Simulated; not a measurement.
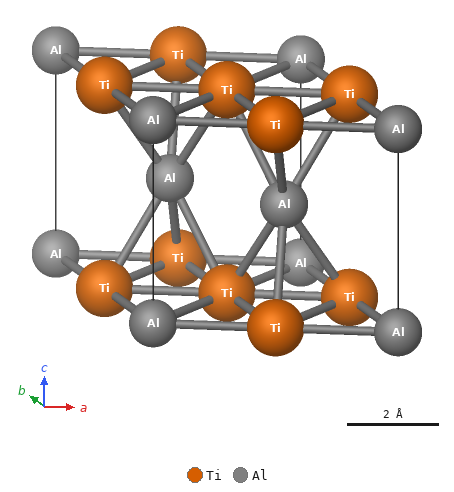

Fig. 1: The input geometry (ball-and-stick view of the cell of the calculation, seen slightly off an axis). Near neighbours in the crystal (not all of them lie inside the picture): Ti has 6 Al at 2.74 to 2.85 Å and 4 Ti at 2.74 Å; Al has 6 Ti at 2.74 to 2.85 Å.

## Geometry relaxation of TiAl (part 1 of 2)

- system: TiAl (P6/mmm, 6 atoms in the cell)
- method: DFT, PBE, plane waves, PAW, no spin polarisation

The structure was built on a prototype by a generator; it need not be a known phase. Some settings of this run were made unusual or wrong on purpose.

## Input file
```yaml
crystal:
  lattice:
    - [5.4745241922, 0.0, 0.0]
    - [-2.7372620961, 4.7410770241, 0.0]
    - [0.0, 0.0, 4.7374244972]
  atoms:
    - { symbol: Ti, position: [0.5, 0.0, 0.0] }
    - { symbol: Ti, position: [0.5, 0.5, 0.0] }
    - { symbol: Ti, position: [0.0, 0.5, 0.0] }
    - { symbol: Al, position: [0.0, 0.0, 0.0] }
    - { symbol: Al, position: [0.3333333333, 0.6666666667, 0.5] }
    - { symbol: Al, position: [0.6666666667, 0.3333333333, 0.5] }
basis:
  ecutwfc: 420
kpoints:
  mp_grid: { grid: [12, 12, 8] }
hamiltonian:
  xc: pbe
scf:
  occupations: { method: gaussian, width: 0.1 }
  max_iter: 75
output:
  forces: true
  eigenvalues: true
  stress: true
relax:
  adjacent_minimum: "off"
  f_tol: 0.01
  max_steps: 80
  cell: { stress_tol: 0.05 }
  max_displacement: 5.0
```

Hardware: 1 thread of Intel Xeon (Granite Rapids), 192 GiB of memory available, shared host.

Run as:
```bash
dft run input.yaml --threads 1 --pin off --max-ram 2560MiB --backend cpu --events-out ev --progress --plain --runs-dir out
```

## Log
```
The last accepted step is kept in [file] (removed where the run ends without a failure and the disk answers)
Engine: dft, x86_64-unknown-linux-gnu
Pseudopotentials: kind: paw
Pseudopotential: Ti, paw, valence charge 12, recommended cutoff 420 eV (normal), Ti.paw
Pseudopotential: Al, paw, valence charge 3, recommended cutoff 420 eV (normal), Al.paw
Functional definition: PBE
  parameter kappa = 0.804
  parameter beta = 0.06672455060314922
  exchange = pbe_x(kappa = kappa, mu = beta*pi^2/3)
  correlation = pbe_c(beta = beta)
Crystal: 6 atoms, lattice volume = 122.961 Å³
Basis set: ecut = 420 eV, 2385 PW (Γ), exchange–correlation on 80×80×64 points (8 copies of the dense FFT grid, shifted against one another)
Bands: 29, of which v1, the nominal top of the filled ones, is band 23 counted from 1 (22 counted from 0)
Symmetry: 24 space group operations
Space group: P6/mmm (ITA 191), of the structure as read, at distance tolerance 5.0e-5 Å
k-points: 95 of 1152
Non-local potential: Ti, projectors of the file, l = 0: 3, l = 1: 2, l = 2: 3, l = 3: 1
Non-local potential: Al, projectors of the file, l = 0: 2, l = 1: 2, l = 2: 1
PAW form: soft (Blöchl's): semilocal exchange-correlation on the pseudo side does not see the compensation charge
PAW one-centre angular grid: Ti, 590 points (default); XC on 64 Gauss nodes
PAW one-centre angular grid: Al, 110 points (default); XC on 64 Gauss nodes
Initial density: superposition of atomic densities (neutral atoms: chi_scale 0, normalization atom), corrected by the library's trained network
Initial wavefunctions: pseudopotential atomic-orbital guess
Functional: x = pbe(κ = 0.804, μ = 0.2195149727645171), c = pbe(β = 0.06672455060314922)
SCF iter   1: F=—  HF=-9110.517979 eV  |F-HF|=—  |Δ(HF+E_count)|=         —  Δρ=6.05e-3  dr2=3.79e-2  ethr=1.77e-3  ⟨swp⟩=5.9  Hψ=12128  notcnv=0
preconditioner: auto → Kerker (q_TF=auto, 2.307 Å⁻¹)  [metal: Δε(μ)=0.002 eV  Ē_g=3.376 eV  σ=0.100 eV  W_gap=0.01  n_scr=26 (ndim 8)  ℏωp=15.3 eV  f_vac=0.007  D(μ)=7.69/eV (n_scr^D=70)]
SCF iter   2: F=—  HF=-9110.512251 eV  |F-HF|=—  |Δ(HF+E_count)|=   5.73e-3  Δρ=2.90e-3  dr2=1.07e-2  ethr=8.41e-5  ⟨swp⟩=1.3  Hψ=3545  notcnv=0
SCF iter   3: F=—  HF=-9110.510791 eV  |F-HF|=—  |Δ(HF+E_count)|=   1.46e-3  Δρ=5.29e-4  dr2=3.93e-4  ethr=2.39e-5  ⟨swp⟩=2.4  Hψ=3494  notcnv=0
SCF iter   4: F=—  HF=-9110.510791 eV  |F-HF|=—  |Δ(HF+E_count)|=   1.21e-7  Δρ=1.54e-4  dr2=7.25e-5  ethr=8.73e-7  ⟨swp⟩=2.3  Hψ=3763  notcnv=0
SCF iter   5: F=—  HF=-9110.510803 eV  |F-HF|=—  |Δ(HF+E_count)|=   1.20e-5  Δρ=7.41e-5  dr2=1.84e-5  ethr=1.61e-7  ⟨swp⟩=2.2  Hψ=3386  notcnv=0
SCF iter   6: F=—  HF=-9110.510810 eV  |F-HF|=—  |Δ(HF+E_count)|=   6.05e-6  Δρ=3.04e-5  dr2=2.71e-6  ethr=4.10e-8  ⟨swp⟩=2.0  Hψ=3616  notcnv=0
SCF iter   7: F=—  HF=-9110.510811 eV  |F-HF|=—  |Δ(HF+E_count)|=   1.28e-6  Δρ=9.68e-6  dr2=1.52e-7  ethr=6.02e-9  ⟨swp⟩=2.0  Hψ=3672  notcnv=0
SCF iter   8: F=-9110.510811 eV  HF=-9110.510811 eV  |F-HF|=6.13e-10  |Δ(HF+E_count)|=   8.52e-8  Δρ=2.36e-6  dr2=1.42e-8  ethr=2.22e-10  ⟨swp⟩=7.2  Hψ=9951  notcnv=0
SCF 1 converged in 8 iterations: F = -9110.510811 eV  dr2 = 1.42e-8
  greatest PAW one-centre occupation: 0.999 electrons in one spin orbital (limit 2), on the Ti atom at site 0 (counted from 0), in its partial waves of l = 0
relax step   1: F+E_penalty+E_count = -9110.51081091 eV  Δ(F+E_penalty+E_count) = +0.000e0 eV  max|allowed force component| = 1.850e-17 eV/Å  Δτ_max = 0.0000 Å  P = +0.078 GPa  Ω = 122.961 Å³  (8 SCF iters, dr2 threshold 1.00e-7 eV, accepted)
Crystal: 6 atoms, lattice volume = 123.211 Å³
Initial density: handed on by an earlier stage of this run
Initial wavefunctions: those handed on with the density
iter 1 solved again at ethr=2.00e-7 eV; its pass at ethr=3.10e-3 eV (dr2=8.99e-5 eV) is discarded
SCF iter   1: F=—  HF=-9110.511060 eV  |F-HF|=—  |Δ(HF+E_count)|=         —  Δρ=2.40e-4  dr2=1.24e-4  ethr=2.00e-7  ⟨swp⟩=2.9  Hψ=15179  notcnv=0
preconditioner: auto → Kerker (q_TF=auto, 2.307 Å⁻¹)  [metal: Δε(μ)=0.011 eV  Ē_g=3.369 eV  σ=0.100 eV  W_gap=0.06  n_scr=26 (ndim 8)  ℏωp=15.3 eV  f_vac=0.005  D(μ)=8.08/eV (n_scr^D=70)]
SCF iter   2: F=—  HF=-9110.511051 eV  |F-HF|=—  |Δ(HF+E_count)|=   9.24e-6  Δρ=1.35e-4  dr2=4.12e-5  ethr=2.00e-7  ⟨swp⟩=1.2  Hψ=2772  notcnv=0
SCF iter   3: F=—  HF=-9110.511043 eV  |F-HF|=—  |Δ(HF+E_count)|=   8.03e-6  Δρ=3.51e-5  dr2=3.52e-6  ethr=9.15e-8  ⟨swp⟩=2.1  Hψ=3309  notcnv=0
SCF iter   4: F=—  HF=-9110.511043 eV  |F-HF|=—  |Δ(HF+E_count)|=   3.53e-7  Δρ=1.30e-5  dr2=6.90e-7  ethr=7.83e-9  ⟨swp⟩=2.1  Hψ=3443  notcnv=0
iter 5 did not close the SCF: its close was put off for the readings that it lacked (scf_convergence_deferred on its scf_iter line)
SCF iter   5: F=-9110.511043 eV  HF=-9110.511043 eV  |F-HF|=3.84e-8  |Δ(HF+E_count)|=   1.16e-7  Δρ=5.74e-6  dr2=7.76e-8  ethr=1.53e-9  ⟨swp⟩=2.0  Hψ=3646  notcnv=0
SCF iter   6: F=-9110.511043 eV  HF=-9110.511043 eV  |F-HF|=1.80e-9  |Δ(HF+E_count)|=   4.99e-8  Δρ=2.02e-6  dr2=6.75e-9  ethr=1.72e-10  ⟨swp⟩=2.1  Hψ=9056  notcnv=0
SCF 2 converged in 6 iterations: F = -9110.511043 eV  dr2 = 6.75e-9
  greatest PAW one-centre occupation: 0.999 electrons in one spin orbital (limit 2), on the Ti atom at site 2 (counted from 0), in its partial waves of l = 0
relax step   2: F+E_penalty+E_count = -9110.51104268 eV  Δ(F+E_penalty+E_count) = -2.318e-4 eV  max|allowed force component| = 1.850e-17 eV/Å  Δτ_max = 0.0000 Å  P = -0.085 GPa  Ω = 123.211 Å³  energy of the carried Pulay correction = -5.062e-5 eV  (6 SCF iters, dr2 threshold 2.20e-7 eV, accepted)
Crystal: 6 atoms, lattice volume = 123.061 Å³
iter 1 solved again at ethr=1.42e-7 eV; its pass at ethr=3.10e-3 eV (dr2=6.40e-5 eV) is discarded
SCF iter   1: F=—  HF=-9110.511105 eV  |F-HF|=—  |Δ(HF+E_count)|=         —  Δρ=1.17e-4  dr2=5.55e-5  ethr=1.42e-7  ⟨swp⟩=2.5  Hψ=14037  notcnv=0
preconditioner: auto → Kerker (q_TF=auto, 2.307 Å⁻¹)  [metal: Δε(μ)=0.011 eV  Ē_g=3.372 eV  σ=0.100 eV  W_gap=0.06  n_scr=26 (ndim 8)  ℏωp=15.3 eV  f_vac=0.005  D(μ)=8.04/eV (n_scr^D=70)]
SCF iter   2: F=—  HF=-9110.511121 eV  |F-HF|=—  |Δ(HF+E_count)|=   1.61e-5  Δρ=5.26e-5  dr2=1.47e-5  ethr=1.23e-7  ⟨swp⟩=1.0  Hψ=2755  notcnv=0
SCF iter   3: F=—  HF=-9110.511106 eV  |F-HF|=—  |Δ(HF+E_count)|=   1.44e-5  Δρ=1.46e-5  dr2=1.01e-6  ethr=3.28e-8  ⟨swp⟩=2.0  Hψ=3316  notcnv=0
SCF iter   4: F=—  HF=-9110.511106 eV  |F-HF|=—  |Δ(HF+E_count)|=   1.64e-7  Δρ=6.52e-6  dr2=1.36e-7  ethr=2.25e-9  ⟨swp⟩=2.0  Hψ=3634  notcnv=0
iter 5 did not close the SCF: its close was put off for the readings that it lacked (scf_convergence_deferred on its scf_iter line)
SCF iter   5: F=-9110.511106 eV  HF=-9110.511106 eV  |F-HF|=6.89e-9  |Δ(HF+E_count)|=   1.92e-8  Δρ=2.75e-6  dr2=1.68e-8  ethr=3.03e-10  ⟨swp⟩=2.0  Hψ=3459  notcnv=0
SCF iter   6: F=-9110.511106 eV  HF=-9110.511106 eV  |F-HF|=9.60e-10  |Δ(HF+E_count)|=   1.04e-8  Δρ=8.44e-7  dr2=9.13e-10  ethr=3.73e-11  ⟨swp⟩=2.5  Hψ=9078  notcnv=0
SCF 3 converged in 6 iterations: F = -9110.511106 eV  dr2 = 9.13e-10
  greatest PAW one-centre occupation: 0.999 electrons in one spin orbital (limit 2), on the Ti atom at site 1 (counted from 0), in its partial waves of l = 0
relax step   3: F+E_penalty+E_count = -9110.51110612 eV  Δ(F+E_penalty+E_count) = -6.344e-5 eV  max|allowed force component| = 9.252e-18 eV/Å  Δτ_max = 0.0000 Å  P = +0.007 GPa  Ω = 123.061 Å³  energy of the carried Pulay correction = -2.336e-5 eV  (6 SCF iters, dr2 threshold 1.91e-8 eV, accepted)
Initial wavefunctions: pseudopotential atomic-orbital guess (no wavefunctions were taken with the density)
iter 1 solved again at ethr=3.57e-7 eV; its pass at ethr=3.10e-3 eV (dr2=1.61e-4 eV) is discarded
SCF iter   1: F=—  HF=-9110.511113 eV  |F-HF|=—  |Δ(HF+E_count)|=         —  Δρ=1.73e-5  dr2=1.55e-8  ethr=3.57e-7  ⟨swp⟩=3.4  Hψ=18916  notcnv=0
eigensolver tolerance schedule: the retry pair's looser diagonalisation over-reported the residual by 10361.85 of it (diagonalisation noise at an unbounded share of the residual, at the tolerance the schedule requests for it); recorded, not acted on — ethr = c·dr2/N_el stays at c = 1.0e-1
preconditioner: auto → Kerker (q_TF=auto, 2.307 Å⁻¹)  [metal: Δε(μ)=0.010 eV  Ē_g=3.372 eV  σ=0.100 eV  W_gap=0.06  n_scr=26 (ndim 8)  ℏωp=15.3 eV  f_vac=0.005  D(μ)=8.04/eV (n_scr^D=70)]
SCF iter   2: F=—  HF=-9110.511127 eV  |F-HF|=—  |Δ(HF+E_count)|=   1.40e-5  Δρ=8.73e-6  dr2=4.07e-9  ethr=3.44e-11  ⟨swp⟩=3.4  Hψ=6094  notcnv=0
SCF iter   3: F=—  HF=-9110.511128 eV  |F-HF|=—  |Δ(HF+E_count)|=   7.72e-7  Δρ=3.88e-6  dr2=8.03e-10  ethr=9.04e-12  ⟨swp⟩=1.3  Hψ=2818  notcnv=0
iter 4 did not close the SCF: its close was put off for the readings that it lacked (scf_convergence_deferred on its scf_iter line)
SCF iter   4: F=-9110.511128 eV  HF=-9110.511128 eV  |F-HF|=9.82e-11  |Δ(HF+E_count)|=   1.90e-7  Δρ=1.53e-7  dr2=4.68e-11  ethr=1.78e-12  ⟨swp⟩=2.0  Hψ=3631  notcnv=0
iter 5 did not close the SCF: its close was put off for the readings that it lacked (scf_convergence_deferred on its scf_iter line)
SCF iter   5: F=-9110.511128 eV  HF=-9110.511128 eV  |F-HF|=3.46e-11  |Δ(HF+E_count)|=  7.82e-11  Δρ=8.10e-8  dr2=1.64e-11  ethr=1.00e-12  ⟨swp⟩=1.5  Hψ=2817  notcnv=0
iter 6 did not close the SCF: its close was put off for the readings that it lacked (scf_convergence_deferred on its scf_iter line)
SCF iter   6: F=-9110.511128 eV  HF=-9110.511128 eV  |F-HF|=1.82e-12  |Δ(HF+E_count)|=  3.46e-11  Δρ=2.52e-8  dr2=1.41e-12  ethr=1.00e-12  ⟨swp⟩=1.4  Hψ=2796  notcnv=0
iter 7 did not close the SCF: its close was put off for the readings that it lacked (scf_convergence_deferred on its scf_iter line)
SCF iter   7: F=-9110.511128 eV  HF=-9110.511128 eV  |F-HF|=5.46e-12  |Δ(HF+E_count)|=  3.64e-12  Δρ=1.33e-8  dr2=2.40e-13  ethr=1.00e-12  ⟨swp⟩=1.0  Hψ=2755  notcnv=0
SCF iter   8: F=-9110.511128 eV  HF=-9110.511128 eV  |F-HF|=3.64e-12  |Δ(HF+E_count)|=    0.00e0  Δρ=6.45e-9  dr2=5.27e-14  ethr=1.00e-12  ⟨swp⟩=2.1  Hψ=6484  notcnv=0
SCF 4 converged in 8 iterations: F = -9110.511128 eV  dr2 = 5.27e-14
relax step   4: F+E_penalty+E_count = -9110.51112809 eV  Δ(F+E_penalty+E_count) = -2.197e-5 eV  max|allowed force component| = 4.626e-18 eV/Å  Δτ_max = 0.0000 Å  P = +0.007 GPa  Ω = 123.061 Å³  stress off target by 8.60e-3 GPa  SCF on the basis re-selected at this cell (its energy is not comparable with the rows above)  (8 SCF iters)
```

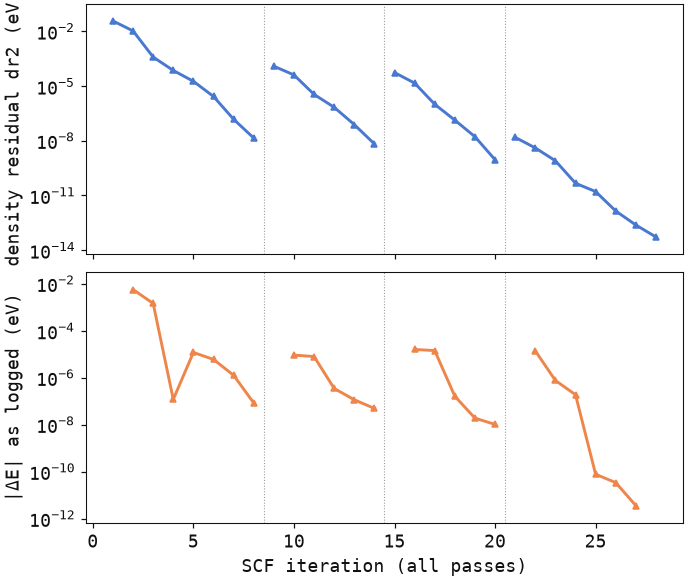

Fig. 2: Convergence of the self-consistent field: density residual dr2 and size of the energy change against the SCF iteration. The dotted lines part the SCF passes of the relaxation: geometry steps, rejected trials and re-solves on a re-selected basis. The passes take 8, 6, 6 and 8 iterations.

Run time: the run behind this (6 atoms in its input) needed 41 s (wall time) on one thread of Intel Xeon 6975P-C (Granite Rapids). The machine was shared with other jobs. The program was a development build.
